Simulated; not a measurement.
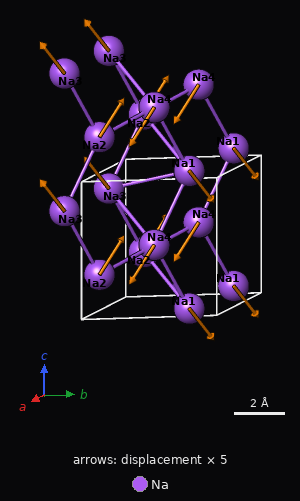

A relaxation of crystalline Na (built on the alpha-gallium_64 type). The starting structure is drawn; orange arrows show the displacements (the part carried along by the change of the cell is left out), magnified 5 times.

Style: ball-and-stick. Shown: the cell of the calculation, repeated 2 × 1 × 2 with one cell outlined, slightly off an axis.

Case: alpha-gallium type (Cmce, No. 64).

Theory: DFT r2SCAN, scalar-relativistic, plane waves, PAW.

The input:
```yaml
crystal:
  lattice:
    - [2.8410634178, -4.8150756238, 0.0]
    - [2.8410634178, 4.8150756238, 0.0]
    - [0.0, 0.0, 5.689685033]
  atoms:
    - { symbol: Na, position: [0.1525, 0.8475, 0.0785] }
    - { symbol: Na, position: [0.6525, 0.3475, 0.4215] }
    - { symbol: Na, position: [0.8475, 0.1525, 0.9215] }
    - { symbol: Na, position: [0.3475, 0.6525, 0.5785] }
basis:
  ecutwfc: 500
kpoints:
  mp_grid: { grid: [10, 10, 8] }
hamiltonian:
  xc: r2scan
scf:
  occupations: { method: gaussian, width: 0.1 }
output:
  forces: true
  stress: true
  eigenvalues: true
relax:
  adjacent_minimum: "off"
  f_tol: 0.01
  max_steps: 80
  cell: { stress_tol: 0.05 }
```

Question: What happened in the run?

Answer: The energy falls by 157 meV per atom in 16 accepted moves (21 points after the start). The largest force component goes from 0.017 to 0.00053 eV/Å. Pressure: 0.70 GPa at the start and 0.01 GPa at the end. The line search rejected the trial steps at points 8, 14, 15 of the run, counted from 0. At 2 points the geometry stayed and the basis and grid were re-selected for the new cell (energy shift of 5.8 meV per atom at most each time). The largest moves relative to the cell, 0.41 Å, are those of Na1, Na2, Na3 and Na4. Na2 goes roughly along [−1 1 3]. Cell: a = b 5.591 → 7.193 Å (+28.7 %), c 5.690 → 3.861 Å (−32.1 %), γ 118.9° → 129.7°. Volume −1.3 %. Some distances before and after: Na1–Na2 4.695 → 3.615 Å, Na1–Na3 3.521 → 4.346 Å, Na1–Na3 (another image) 3.070 → 3.423 Å, Na1–Na4 3.409 → 3.643 Å. Bond angles that change, for instance: Na4–Na1–Na4 113.1° → 64.0°, Na3–Na1–Na4 106.5° → 148.0°, Na2–Na1–Na4 61.8° → 73.6°. The space group (tolerance 0.01 Å) goes from Cmce (No. 64) to Fmmm (No. 69). The run took of the order of 22 core-minutes on a shared host.
